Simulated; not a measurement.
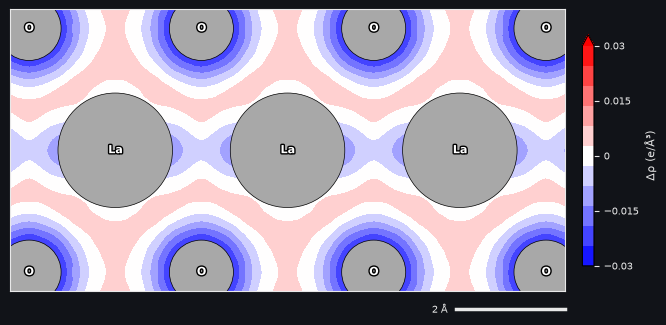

LaO. Difference of the valence pseudo-densities of two functionals at the same geometry, on the (011) plane of the calculation cell: PBE less r2SCAN.

Space group Pm-3m; started from the CsCl prototype, which need not be the ambient phase; computed without spin polarisation.

Both computed with an electronic-structure code (plane waves, PAW), on the same k-point mesh. Grey discs cover the atomic cores.

> What does the difference map show?

Against r2SCAN, PBE gives less density around O (−0.018 e/Å³ on average at 0.7 Å from the nucleus), less density in the space between the atoms (−0.004 e/Å³ on average) and a change of +0.004 e/Å³ at the midpoint of La–O.

Of two timed runs behind this (inputs of 2 atoms), the shorter needed 3 s of wall time and the longer 7.3 s, on 2 threads of Arm Neoverse V2. The hosts were shared with other jobs. The program was a development build.
